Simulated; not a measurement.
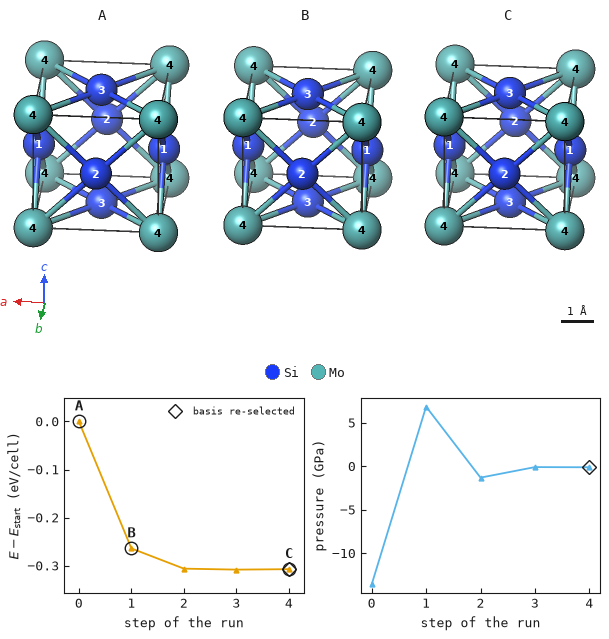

Frames of a relaxation of a crystal of Si₃Mo (a generated structure, set up in Pm-3m) (coarse preliminary run), marked on the history of the run. Style: ball-and-stick. Shown: the cell of the calculation, from a free direction.

Method: DFT PBE, scalar-relativistic, plane waves, PAW.

The input:
```yaml
crystal:
  lattice:
    - [3.9703071, 0.0, 0.0]
    - [0.0, 3.9703071, 0.0]
    - [0.0, 0.0, 3.9703071]
  atoms:
    - { symbol: Si, position: [0.0, 0.5, 0.5] }
    - { symbol: Si, position: [0.5, 0.0, 0.5] }
    - { symbol: Si, position: [0.5, 0.5, 0.0] }
    - { symbol: Mo, position: [0.0, 0.0, 0.0] }
basis:
  ecutwfc: 420
kpoints:
  mp_grid: { grid: [4, 4, 4] }
hamiltonian:
  xc: pbe
scf:
  occupations: { method: gaussian, width: 0.1 }
  lower_state_search: "off"
output:
  forces: true
  stress: true
  eigenvalues: true
relax:
  adjacent_minimum: "off"
  f_tol: 0.04
  max_steps: 70
  cell: { stress_tol: 0.4 }
```

Command:
```bash
dft run input.yaml --threads 1 --pin off --max-ram 2560MiB --backend cpu --events-out ev --progress --plain --runs-dir out
```

What happens along the run?

Over 3 accepted moves (4 points after the start) the energy falls by 0.307 eV per cell of the calculation. All forces vanish by symmetry, so only the cell relaxes. The pressure goes from −13.59 to −0.12 GPa. At 1 point the geometry stayed and the basis and grid were re-selected for the new cell (energy shift of 0.9 meV per cell of the calculation at most each time). The atoms keep their places relative to the cell (all moves are under 0.005 Å). The drawn cell changes as follows: a = b = c 3.970 → 3.827 Å (−3.6 %); the volume changes by −10.4 %. Near-neighbour distances that change, for instance: Si1–Mo4 2.807 → 2.706 Å. The space group stays Pm-3m (No. 221). The run took 8 s on 1 thread of Intel(R) Xeon(R) Processor @ 2.70GHz, with other jobs on the host, peak memory 0.34 GiB. Energy changes below include the shifts from bases selected anew. From step 0 to 1: volume −13.9 %, energy −0.264 eV per cell of the calculation. From step 1 to 4: volume +4.1 %, energy −43.2 meV per cell of the calculation.

```tsv
step	E − E(0), meV/atom	pressure, GPa	volume, Å³/atom	note
0	0.00	-13.59	15.646	
1	-66.03	6.85	13.468	
2	-76.55	-1.31	14.127	
3	-77.06	-0.10	14.017	
4	-76.83	-0.12	14.017	same geometry, new basis
```

Limits of the set-up: the k-point mesh may be coarse for a cell with partly filled bands.
